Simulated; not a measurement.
**Single-point calculation, with input and output: RbGdS2 (part 3 of 4)**

Continued. System: RbGdS2 (slab, 8 atoms in the cell). Method: DFT PBE, scalar-relativistic, plane waves, PAW, spin-polarised; cutoff 420 eV, 4×4×1 k-mesh, Gaussian smearing of 0.05 eV, collinear spins. It belongs to a series of runs on one base structure; here: k mesh: [4, 4, 1].

Geometry of the input (Å; fractional positions):
```
4.1317  0.0000  0.0000
-2.0659  3.5782  0.0000
0.0000  0.0000  27.9905
Rb 0.3333  0.6667  0.2679
S  0.0000  0.0000  0.3522
Gd 0.6667  0.3333  0.4050
S  0.3333  0.6667  0.4579
Rb 0.0000  0.0000  0.5421
S  0.6667  0.3333  0.6263
Gd 0.3333  0.6667  0.6792
S  0.0000  0.0000  0.7321
```

Output, continued:
```
SCF iter  36: F=—  HF=-28820.188271 eV  |F-HF|=—  |Δ(HF+E_count)|=   6.00e-3  Δρ=4.08e-4 (↑4.08e-4 ↓2.45e-4)  dr2=5.17e-2  dr2_m=7.36e-5  M=13.123 μB ∫|m|=14.816 μB  β_m=0.11  ethr=9.97e-6  p=-0.352 e·Å  D=-1.54e-1 V/Å  ΔV_dip=4.31 eV  dr2_dipole=5.46e-2  V_vac-E_F(+/−)=7.11/2.81 eV  ⟨swp⟩=3.2  Hψ=728  notcnv=0  defer=42
SCF iter  37: F=—  HF=-28820.216197 eV  |F-HF|=—  |Δ(HF+E_count)|=   2.79e-2  Δρ=9.80e-4 (↑7.75e-4 ↓9.80e-4)  dr2=1.32e-1  dr2_m=1.32e-3  M=13.120 μB ∫|m|=14.779 μB  β_m=0.10  ethr=9.97e-6  p=-0.352 e·Å  D=-1.54e-1 V/Å  ΔV_dip=4.31 eV  dr2_dipole=1.23e-1  V_vac-E_F(+/−)=7.20/2.89 eV  ⟨swp⟩=5.4  Hψ=941  notcnv=0  defer=41  recentre
SCF iter  38: F=—  HF=-28820.220976 eV  |F-HF|=—  |Δ(HF+E_count)|=   4.78e-3  Δρ=8.51e-4 (↑8.51e-4 ↓3.76e-4)  dr2=1.43e-1  dr2_m=7.33e-4  M=13.122 μB ∫|m|=14.794 μB  β_m=0.09  ethr=9.97e-6  p=-0.348 e·Å  D=-1.52e-1 V/Å  ΔV_dip=4.26 eV  dr2_dipole=1.35e-1  V_vac-E_F(+/−)=7.20/2.94 eV  ⟨swp⟩=4.6  Hψ=695  notcnv=0  defer=42
SCF iter  39: F=—  HF=-28820.221283 eV  |F-HF|=—  |Δ(HF+E_count)|=   3.07e-4  Δρ=7.96e-4 (↑7.96e-4 ↓3.39e-4)  dr2=1.48e-1  dr2_m=5.61e-4  M=13.125 μB ∫|m|=14.808 μB  β_m=0.10  ethr=9.97e-6  p=-0.343 e·Å  D=-1.50e-1 V/Å  ΔV_dip=4.19 eV  dr2_dipole=1.38e-1  V_vac-E_F(+/−)=7.18/2.98 eV  ⟨swp⟩=2.9  Hψ=607  notcnv=0  defer=40
SCF iter  40: F=—  HF=-28820.222276 eV  |F-HF|=—  |Δ(HF+E_count)|=   9.93e-4  Δρ=8.29e-4 (↑8.29e-4 ↓2.04e-4)  dr2=1.42e-1  dr2_m=5.95e-4  M=13.125 μB ∫|m|=14.806 μB  β_m=0.09  ethr=9.97e-6  p=-0.347 e·Å  D=-1.52e-1 V/Å  ΔV_dip=4.25 eV  dr2_dipole=1.42e-1  V_vac-E_F(+/−)=7.18/2.94 eV  ⟨swp⟩=2.6  Hψ=657  notcnv=0  defer=40
SCF iter  41: F=—  HF=-28820.222219 eV  |F-HF|=—  |Δ(HF+E_count)|=   5.72e-5  Δρ=8.07e-4 (↑8.07e-4 ↓1.45e-4)  dr2=1.40e-1  dr2_m=5.35e-4  M=13.125 μB ∫|m|=14.805 μB  β_m=0.02  ethr=9.97e-6  p=-0.349 e·Å  D=-1.52e-1 V/Å  ΔV_dip=4.27 eV  dr2_dipole=1.41e-1  V_vac-E_F(+/−)=7.18/2.91 eV  ⟨swp⟩=1.6  Hψ=428  notcnv=0  defer=40
SCF iter  42: F=—  HF=-28820.193133 eV  |F-HF|=—  |Δ(HF+E_count)|=   2.91e-2  Δρ=7.60e-4 (↑7.60e-4 ↓2.53e-4)  dr2=1.26e-1  dr2_m=4.74e-4  M=13.116 μB ∫|m|=14.810 μB  β_m=0.03  ethr=9.97e-6  p=-0.345 e·Å  D=-1.51e-1 V/Å  ΔV_dip=4.23 eV  dr2_dipole=1.11e-1  V_vac-E_F(+/−)=7.15/2.92 eV  ⟨swp⟩=5.5  Hψ=721  notcnv=0  defer=40
SCF iter  43: F=—  HF=-28820.198236 eV  |F-HF|=—  |Δ(HF+E_count)|=   5.10e-3  Δρ=7.96e-4 (↑7.96e-4 ↓4.98e-4)  dr2=1.32e-1  dr2_m=7.15e-4  M=13.118 μB ∫|m|=14.805 μB  β_m=0.03  ethr=9.97e-6  p=-0.356 e·Å  D=-1.56e-1 V/Å  ΔV_dip=4.36 eV  dr2_dipole=1.32e-1  V_vac-E_F(+/−)=7.17/2.81 eV  ⟨swp⟩=3.5  Hψ=697  notcnv=0  defer=41
SCF iter  44: F=—  HF=-28820.218197 eV  |F-HF|=—  |Δ(HF+E_count)|=   2.00e-2  Δρ=7.64e-4 (↑7.64e-4 ↓4.27e-4)  dr2=1.30e-1  dr2_m=5.99e-4  M=13.124 μB ∫|m|=14.798 μB  β_m=0.02  ethr=9.97e-6  p=-0.352 e·Å  D=-1.54e-1 V/Å  ΔV_dip=4.31 eV  dr2_dipole=1.35e-1  V_vac-E_F(+/−)=7.18/2.87 eV  ⟨swp⟩=4.9  Hψ=749  notcnv=0  defer=41
SCF iter  45: F=—  HF=-28820.217970 eV  |F-HF|=—  |Δ(HF+E_count)|=   2.27e-4  Δρ=7.33e-4 (↑7.33e-4 ↓2.27e-4)  dr2=1.30e-1  dr2_m=3.95e-4  M=13.125 μB ∫|m|=14.804 μB  β_m=0.00  ethr=9.97e-6  p=-0.351 e·Å  D=-1.53e-1 V/Å  ΔV_dip=4.29 eV  dr2_dipole=1.38e-1  V_vac-E_F(+/−)=7.18/2.88 eV  ⟨swp⟩=2.0  Hψ=484  notcnv=0  defer=39
SCF iter  46: F=—  HF=-28820.207946 eV  |F-HF|=—  |Δ(HF+E_count)|=   1.00e-2  Δρ=6.55e-4 (↑6.55e-4 ↓2.66e-4)  dr2=1.25e-1  dr2_m=2.52e-4  M=13.125 μB ∫|m|=14.806 μB  β_m=0.00  ethr=9.97e-6  p=-0.348 e·Å  D=-1.52e-1 V/Å  ΔV_dip=4.26 eV  dr2_dipole=1.28e-1  V_vac-E_F(+/−)=7.17/2.91 eV  ⟨swp⟩=4.5  Hψ=557  notcnv=0  defer=41
SCF iter  47: F=—  HF=-28820.192015 eV  |F-HF|=—  |Δ(HF+E_count)|=   1.59e-2  Δρ=5.07e-4 (↑5.07e-4 ↓3.52e-4)  dr2=7.35e-2  dr2_m=1.25e-4  M=13.125 μB ∫|m|=14.808 μB  β_m=0.03  ethr=9.97e-6  p=-0.340 e·Å  D=-1.49e-1 V/Å  ΔV_dip=4.17 eV  dr2_dipole=6.74e-2  V_vac-E_F(+/−)=7.12/2.95 eV  ⟨swp⟩=4.6  Hψ=744  notcnv=0  defer=41
SCF iter  48: F=—  HF=-28820.213399 eV  |F-HF|=—  |Δ(HF+E_count)|=   2.14e-2  Δρ=2.10e-3 (↑2.10e-3 ↓1.42e-3)  dr2=9.27e-1  dr2_m=7.64e-3  M=13.558 μB ∫|m|=14.442 μB  β_m=0.04  ethr=9.97e-6  p=-0.319 e·Å  D=-1.39e-1 V/Å  ΔV_dip=3.90 eV  dr2_dipole=1.07e0  V_vac-E_F(+/−)=7.04/3.14 eV  ⟨swp⟩=6.1  Hψ=1002  notcnv=0  defer=39  recentre
SCF iter  49: F=—  HF=-28820.211801 eV  |F-HF|=—  |Δ(HF+E_count)|=   1.60e-3  Δρ=5.89e-4 (↑5.89e-4 ↓4.70e-4)  dr2=1.13e-1  dr2_m=2.54e-4  M=13.126 μB ∫|m|=14.801 μB  β_m=0.06  ethr=9.97e-6  p=-0.355 e·Å  D=-1.55e-1 V/Å  ΔV_dip=4.35 eV  dr2_dipole=1.34e-1  V_vac-E_F(+/−)=7.17/2.82 eV  ⟨swp⟩=6.4  Hψ=1009  notcnv=0  defer=38
SCF iter  50: F=—  HF=-28820.211617 eV  |F-HF|=—  |Δ(HF+E_count)|=   1.84e-4  Δρ=6.01e-4 (↑6.01e-4 ↓5.51e-4)  dr2=1.12e-1  dr2_m=3.71e-4  M=13.126 μB ∫|m|=14.796 μB  β_m=0.07  ethr=9.97e-6  p=-0.353 e·Å  D=-1.55e-1 V/Å  ΔV_dip=4.33 eV  dr2_dipole=1.27e-1  V_vac-E_F(+/−)=7.17/2.84 eV  ⟨swp⟩=2.2  Hψ=530  notcnv=0  defer=38
SCF iter  51: F=—  HF=-28820.212477 eV  |F-HF|=—  |Δ(HF+E_count)|=   8.60e-4  Δρ=6.53e-4 (↑6.53e-4 ↓3.94e-4)  dr2=1.18e-1  dr2_m=2.89e-4  M=13.125 μB ∫|m|=14.797 μB  β_m=0.07  ethr=9.97e-6  p=-0.350 e·Å  D=-1.53e-1 V/Å  ΔV_dip=4.28 eV  dr2_dipole=1.27e-1  V_vac-E_F(+/−)=7.17/2.89 eV  ⟨swp⟩=2.2  Hψ=442  notcnv=0  defer=38
SCF iter  52: F=—  HF=-28820.212784 eV  |F-HF|=—  |Δ(HF+E_count)|=   3.08e-4  Δρ=6.28e-4 (↑6.28e-4 ↓3.87e-4)  dr2=1.18e-1  dr2_m=2.58e-4  M=13.125 μB ∫|m|=14.801 μB  β_m=0.07  ethr=9.97e-6  p=-0.352 e·Å  D=-1.54e-1 V/Å  ΔV_dip=4.31 eV  dr2_dipole=1.33e-1  V_vac-E_F(+/−)=7.17/2.86 eV  ⟨swp⟩=1.8  Hψ=438  notcnv=0  defer=37
SCF iter  53: F=—  HF=-28820.212153 eV  |F-HF|=—  |Δ(HF+E_count)|=   6.32e-4  Δρ=5.84e-4 (↑5.84e-4 ↓3.85e-4)  dr2=1.18e-1  dr2_m=2.52e-4  M=13.125 μB ∫|m|=14.803 μB  β_m=0.09  ethr=9.97e-6  p=-0.351 e·Å  D=-1.53e-1 V/Å  ΔV_dip=4.29 eV  dr2_dipole=1.30e-1  V_vac-E_F(+/−)=7.16/2.87 eV  ⟨swp⟩=1.8  Hψ=438  notcnv=0  defer=37
SCF iter  54: F=—  HF=-28820.212418 eV  |F-HF|=—  |Δ(HF+E_count)|=   2.66e-4  Δρ=5.96e-4 (↑5.96e-4 ↓3.85e-4)  dr2=1.18e-1  dr2_m=2.65e-4  M=13.125 μB ∫|m|=14.803 μB  β_m=0.10  ethr=9.97e-6  p=-0.351 e·Å  D=-1.54e-1 V/Å  ΔV_dip=4.30 eV  dr2_dipole=1.31e-1  V_vac-E_F(+/−)=7.17/2.87 eV  ⟨swp⟩=1.0  Hψ=410  notcnv=0  defer=37
SCF iter  55: F=—  HF=-28820.212833 eV  |F-HF|=—  |Δ(HF+E_count)|=   4.15e-4  Δρ=6.25e-4 (↑6.25e-4 ↓3.70e-4)  dr2=1.19e-1  dr2_m=3.05e-4  M=13.125 μB ∫|m|=14.803 μB  ethr=1.28e-6  p=-0.352 e·Å  D=-1.54e-1 V/Å  ΔV_dip=4.31 eV  dr2_dipole=1.31e-1  V_vac-E_F(+/−)=7.17/2.86 eV  ⟨swp⟩=17.4  Hψ=3316  notcnv=0
Mixer restart at iter 55: flushing history
iteration 55: the SCF's residuals had fallen too slowly under its mixing. It goes on by minimising its free energy, and can end on another state than longer mixing would; under `scf.algorithm: density_mixing` no SCF does so, but by `scf.convergence.dm_fallback`
SCF iter  56: F=—  HF=-28820.209139 eV  |F-HF|=—  |Δ(HF+E_count)|=   3.69e-3  Δρ=6.31e-4 (↑6.31e-4 ↓4.72e-4)  dr2=9.51e-2  dr2_m=5.31e-4  M=13.137 μB ∫|m|=14.785 μB  ethr=1.28e-6  p=-0.351 e·Å  D=-1.54e-1 V/Å  ΔV_dip=4.30 eV  dr2_dipole=1.09e-1  V_vac-E_F(+/−)=7.16/2.86 eV  ⟨swp⟩=14.9  Hψ=3940  notcnv=0
SCF iter  57: F=—  HF=-28820.206353 eV  |F-HF|=—  |Δ(HF+E_count)|=   2.79e-3  Δρ=1.70e-4 (↑1.70e-4 ↓1.50e-4)  dr2=3.07e-3  dr2_m=2.12e-5  M=13.219 μB ∫|m|=14.719 μB  ethr=1.28e-6  p=-0.343 e·Å  D=-1.50e-1 V/Å  ΔV_dip=4.20 eV  dr2_dipole=2.05e-3  V_vac-E_F(+/−)=7.10/2.90 eV  ⟨swp⟩=14.0  Hψ=2778  notcnv=0
SCF iter  58: F=—  HF=-28820.206059 eV  |F-HF|=—  |Δ(HF+E_count)|=   2.93e-4  Δρ=4.87e-5 (↑3.23e-5 ↓4.87e-5)  dr2=1.61e-4  dr2_m=5.93e-7  M=13.236 μB ∫|m|=14.710 μB  ethr=1.28e-6  p=-0.343 e·Å  D=-1.50e-1 V/Å  ΔV_dip=4.20 eV  dr2_dipole=5.67e-5  V_vac-E_F(+/−)=7.10/2.90 eV  ⟨swp⟩=13.1  Hψ=2440  notcnv=0
SCF iter  59: F=—  HF=-28820.206045 eV  |F-HF|=—  |Δ(HF+E_count)|=   1.42e-5  Δρ=1.61e-5 (↑1.61e-5 ↓1.42e-5)  dr2=6.80e-5  dr2_m=3.78e-7  M=13.241 μB ∫|m|=14.704 μB  ethr=2.07e-7  p=-0.343 e·Å  D=-1.50e-1 V/Å  ΔV_dip=4.19 eV  dr2_dipole=6.46e-5  V_vac-E_F(+/−)=7.10/2.90 eV  ⟨swp⟩=7.4  Hψ=1822  notcnv=0
SCF iter  60: F=—  HF=-28820.206043 eV  |F-HF|=—  |Δ(HF+E_count)|=   1.59e-6  Δρ=7.15e-6 (↑2.33e-6 ↓7.15e-6)  dr2=1.04e-6  dr2_m=3.82e-8  M=13.238 μB ∫|m|=14.706 μB  ethr=8.72e-8  p=-0.343 e·Å  D=-1.50e-1 V/Å  ΔV_dip=4.19 eV  dr2_dipole=9.86e-8  V_vac-E_F(+/−)=7.10/2.90 eV  ⟨swp⟩=4.2  Hψ=1179  notcnv=0
SCF iter  61: F=—  HF=-28820.206043 eV  |F-HF|=—  |Δ(HF+E_count)|=   1.22e-7  Δρ=9.74e-7 (↑9.74e-7 ↓8.43e-7)  dr2=5.37e-8  dr2_m=5.74e-10  M=13.238 μB ∫|m|=14.706 μB  ethr=1.28e-10  p=-0.343 e·Å  D=-1.50e-1 V/Å  ΔV_dip=4.19 eV  dr2_dipole=2.40e-9  V_vac-E_F(+/−)=7.10/2.90 eV  ⟨swp⟩=5.1  Hψ=1671  notcnv=0
SCF iter  62: F=-28820.206043 eV  HF=-28820.206043 eV  |F-HF|=5.14e-9  |Δ(HF+E_count)|=   7.70e-9  Δρ=5.36e-7 (↑2.51e-7 ↓5.36e-7)  dr2=5.44e-9  dr2_m=2.53e-10  M=13.238 μB ∫|m|=14.706 μB  ethr=6.89e-11  p=-0.343 e·Å  D=-1.50e-1 V/Å  ΔV_dip=4.19 eV  dr2_dipole=3.96e-11  V_vac-E_F(+/−)=7.10/2.90 eV  ⟨swp⟩=4.0  Hψ=1485  notcnv=0
SCF iter  63: F=-28820.206043 eV  HF=-28820.206043 eV  |F-HF|=5.18e-9  |Δ(HF+E_count)|=  3.64e-12  Δρ=5.38e-7 (↑2.53e-7 ↓5.38e-7)  dr2=5.49e-9  dr2_m=2.55e-10  M=13.238 μB ∫|m|=14.706 μB  ethr=6.97e-12  p=-0.343 e·Å  D=-1.50e-1 V/Å  ΔV_dip=4.19 eV  dr2_dipole=3.93e-11  V_vac-E_F(+/−)=7.10/2.90 eV  ⟨swp⟩=1.9  Hψ=1473  notcnv=0
WARN: efield: at this solve's end the planar-averaged density reaches 2.25e-5 e/Å³ inside the ramp window [0.9443, 0.0557] (bound 1e-5 e/Å³); the window's nearer edge stands 5.94 Å from this solve's nearest atom along the axis. Its work functions, free energy, forces, stress, dipole, levels and responses can be off, and this figure does not tell by how much. A short vacuum, a low `basis.ecutwfc` or `basis.ecutrho_ratio` and negative occupations (`scf.occupations.method`) can put density there. See the manual's quickstart, § The vacuum guard
SCF 1 converged in 63 iterations: F = -28820.206043 eV  dr2 = 5.49e-9
  greatest PAW one-centre occupation: 0.999 electrons in one spin orbital (limit 2), on the Gd atom at site 2 (counted from 0), in its partial waves of l = 0
```

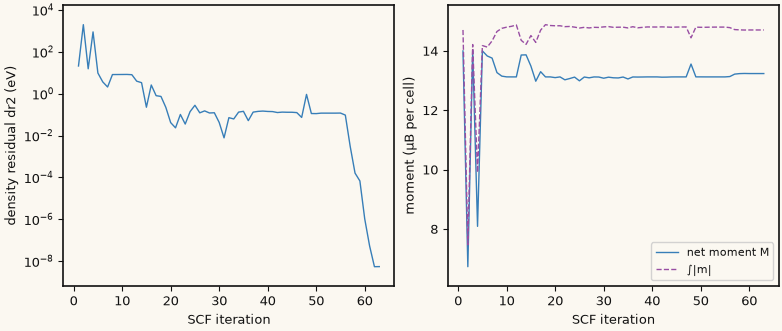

Convergence of the self-consistent field: density residual dr2 and magnetic moment against the SCF iteration. The residual falls unevenly and jumps up by a factor of two or more 11 times on the way down. The net moment goes from 14.0 to 13.2 μB per cell, with excursions between 6.7 and 14.0 on the way.

```
SCF converged after 63 iterations
Magnetization: 13.2381 μB (45.6190 up, 32.3810 down)
Absolute magnetization: 14.7056 μB (∫|ρ↑−ρ↓|, with the PAW one-centre terms)
Spin contamination: 0.6911 ħ² per cell (⟨S²⟩ above its minimum at these occupations)
Per-site moments (μB) at R_I (Å): [(-0.03436271796663859, 1.3832798431545295), (-0.008994088441190698, 1.1579962731645153), (6.88235942591823, 1.1579962725558135), (-0.005994007255688927, 1.1579962725558135), (-0.0017884992805525285, 1.3832798423430315), (-0.10233712349802655, 1.1579962731645153), (6.886083388228058, 1.1579962731645153), (-0.24661933435385433, 1.1579962731645153)]
Free energy (F): -28820.206043 eV
Harris-Foulkes:  -28820.206043 eV  (|F-HF|=5.18e-9)
Internal energy: -28820.199839 eV  (E = F + TS)
E sigma→0 (E₀):  -28820.202941 eV
Entropy (-TS):   -0.006205 eV (-0.776 meV/atom)
Fermi energy:    1.837250 eV
Dipole field:    D = -0.149875 V/Å  (p = -0.342747 e·Å, saw-weighted, corrected)
Work function:   Φ+ = 7.0974 eV   Φ− = 2.9021 eV
Levels:          The Fermi level and band energies are counted from a zero that moves with the ramp; work functions are not
Vacuum region:   at the solve's end the planar-averaged density reaches 2.25e-5 e/Å³ inside the ramp window [0.9443, 0.0557] (bound 1e-5 e/Å³)
--- Per-component energies (eV) ---
  E_band       = -736.892427
  E_kinetic    = 1616.163316
  E_local      = -45969.411967  (includes V_loc(G=0)·N_el)
  E_nonlocal   = 1039.895837
  E_hartree    = 22003.520904
  E_xc         = -1117.938444
  E_vxc        = -1131.517410  (∫ρ·V_xc dr)
  E_paw        = -20537.008749  (= ΣΔE_a)
  E_vpaw       = -302.527811  (= ΣTr[D̂ρ^β])
  E_aug_tail   = 0.000005  (compensation charges beyond the density's cutoff)
  E_efield     = 0.025685  (sawtooth field / dipole correction)
  E_vefield    = 3.476779  (∫n·V_field dr)
  E_ewald      = 14144.553573
  E_smearing   = -0.006205  (= −TS)
  E_closure    = 0.000000  (closes the sum)
  Σ components = -28820.206043   (vs F -28820.206043, Δ=0.00e0)
--- Forces (eV/Å), atoms counted from 1 ---
  atom   1  Rb     0.00000000     0.00000000     0.18078993
  atom   2  S     -0.00000000     0.00000000    -0.38368409
  atom   3  Gd     0.00000000     0.00000000     0.36422356
  atom   4  S     -0.00000000    -0.00000000    -0.31436458
  atom   5  Rb     0.00000000     0.00000000     0.30516466
  atom   6  S     -0.00000000     0.00000000    -0.33659813
  atom   7  Gd     0.00000000     0.00000000     1.07111163
  atom   8  S     -0.00000000    -0.00000000    -0.88655824
  max |Σ_I F_I| component: 8.47e-5 eV/Å
--- Stress (GPa, compression-positive) ---
       -0.076645       0.000000      -0.000000
        0.000000      -0.076645       0.000000
       -0.000000       0.000000      -0.541964
  P = ⅓ Tr σ = -0.2318 GPa (-2.318 kbar)
--- Band table (eV; the first three rows and the last of 8) ---
```

Time and hardware: the PBE single point behind this (8 atoms in its input) took 32 s of wall time on 2 threads of AMD EPYC 9R45 (Zen 5), with a peak memory of 0.93 GiB. The command was `dft run input.yaml --threads 2 --pin off --max-ram 5632MiB --backend cpu --events-out ev --progress --plain --runs-dir out`. The host was shared, so the time is rough. The program was a development build.
